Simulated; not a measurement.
System: a slab cut from SrPb (slab content Sr₈Pb₈), space group Cmcm (No. 63) (cell built by us, not taken from a database).

Structure:
```xyz
4
Lattice="2.5635 -6.2086 0.0000 2.5635 6.2086 0.0000 0.0000 0.0000 4.6986" Properties=species:S:1:pos:R:3 pbc="T T T"
Sr    2.5635   -4.5509    1.1746
Sr    2.5635    4.5509    3.5240
Pb    2.5635   -1.0532    1.1746
Pb    2.5635    1.0532    3.5240
```

One of the inputs:
```
crystal:
  lattice:
    - [6.9544025587, 0.0, 0.0]
    - [-1.8899471189, 6.4456337433, 0.0]
    - [0.0, 0.0, 27.5689644194]
  atoms:
    - { symbol: Sr, position: [0.439110538, 0.3560259448, 0.272045039] }
    - { symbol: Pb, position: [0.9145609446, 0.2656912715, 0.2779369473] }
    - { symbol: Pb, position: [0.0768783777, 0.0231271365, 0.3589808446] }
    - { symbol: Sr, position: [0.5523287842, 0.9327924631, 0.364872753] }
    - { symbol: Sr, position: [0.9348301992, 0.5004351488, 0.3930724417] }
    - { symbol: Pb, position: [0.4102806057, 0.4101004755, 0.39896435] }
    - { symbol: Pb, position: [0.5725980389, 0.1675363404, 0.4800082473] }
    - { symbol: Sr, position: [0.0480484454, 0.0772016671, 0.4859001557] }
    - { symbol: Sr, position: [0.4305498603, 0.6448443528, 0.5140998443] }
    - { symbol: Pb, position: [0.9060002669, 0.5545096795, 0.5199917527] }
    - { symbol: Pb, position: [0.0683177, 0.3119455444, 0.60103565] }
    - { symbol: Sr, position: [0.5437681065, 0.2216108711, 0.6069275583] }
    - { symbol: Sr, position: [0.9262695215, 0.7892535568, 0.635127247] }
    - { symbol: Pb, position: [0.401719928, 0.6989188834, 0.6410191554] }
    - { symbol: Pb, position: [0.5640373612, 0.4563547484, 0.7220630527] }
    - { symbol: Sr, position: [0.0394877677, 0.3660200751, 0.727954961] }
basis:
  ecutwfc: 420
kpoints:
  mp_grid: { grid: [5, 6, 1] }
hamiltonian:
  xc: pbe
scf:
  occupations: { method: gaussian, width: 0.1 }
output:
  forces: true
  eigenvalues: true
relax:
  adjacent_minimum: "off"
  f_tol: 0.02
  max_steps: 60
efield:
  axis: 3
  dipole_correction: true
  ramp_width: 0.04
```

Launched with:
```bash
dft run input.yaml --threads 4 --pin off --max-ram 7168MiB --backend cpu --events-out ev --progress --plain --runs-dir out
```

Method: spacing and rumpling of the atomic planes of a slab cut from the relaxed bulk cell along the Miller plane (conventional indices), bottom to top, after all atoms relax, plane waves with PAW datasets, Γ-centred k mesh. Level: PBE, no spin polarisation.

space group in which the indices count 63; Miller index h 1; Miller index k 1; Miller index l 1; top plane SrPb; bottom plane SrPb; planes 8; surface cell (1, 1); slab thickness as cut 12.57 Å; vacuum 15 Å; surface area 44.83 Å²; surface a 6.954 Å; surface b 6.717 Å; surface angle 106.3 °; slab atoms 16; wave cutoff 420 eV; k mesh 5×6×1; occupations Gaussian; smearing width 0.1 eV; boundary dipole corrected.

Predict the spacing change of each pair of planes. The cases: 1–2; 2–3; 3–4; 4–5; 5–6; 6–7; 7–8.

The least value, −0.050 Å, is that of 1–2 and 7–8, and the largest, 0.032 Å, that of 3–4 and 5–6. In rising order: 1–2 (−0.050), 7–8 (−0.050), 2–3 (−0.035), 6–7 (−0.035), 4–5 (−0.004), 3–4 (0.032), 5–6 (0.032), in Å. The spacing to next, in Å, is 2.346 for 1–2, 0.905 for 2–3, 2.429 for 3–4, 0.936 for 4–5, 2.429 for 5–6, 0.905 for 6–7 and 2.346 for 7–8.

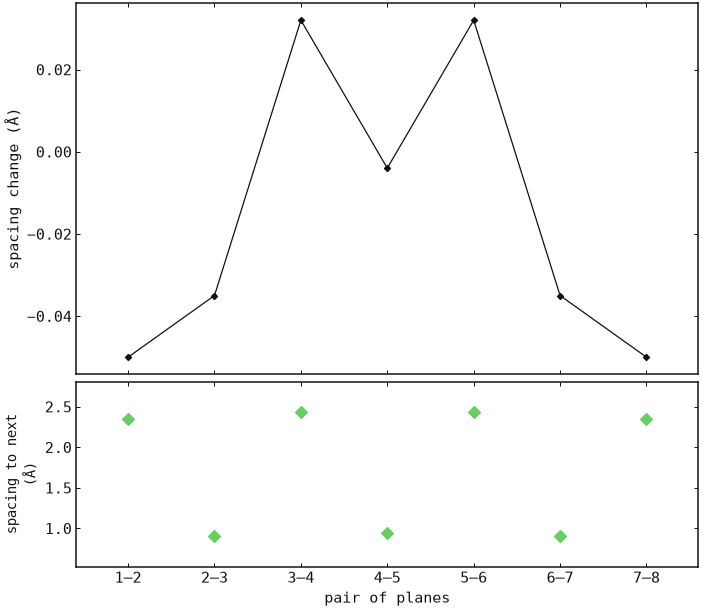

Note: coarse k mesh in the bulk run; k mesh lowers the symmetry in the bulk run; no spin-orbit coupling, which matters for these elements.

Wall-clock times: PBE single point (2 runs, 4 to 16 atoms), 8.3 to 80 s each; PBE cell relaxation (4 atoms), 77 s; PBE relaxation (16 atoms), 7.1 min. They ran on 4 threads of Intel Xeon Platinum 8259CL (Skylake/Cascade Lake). Each time covers all that its run computed. The hosts were shared, and the program was a development build.
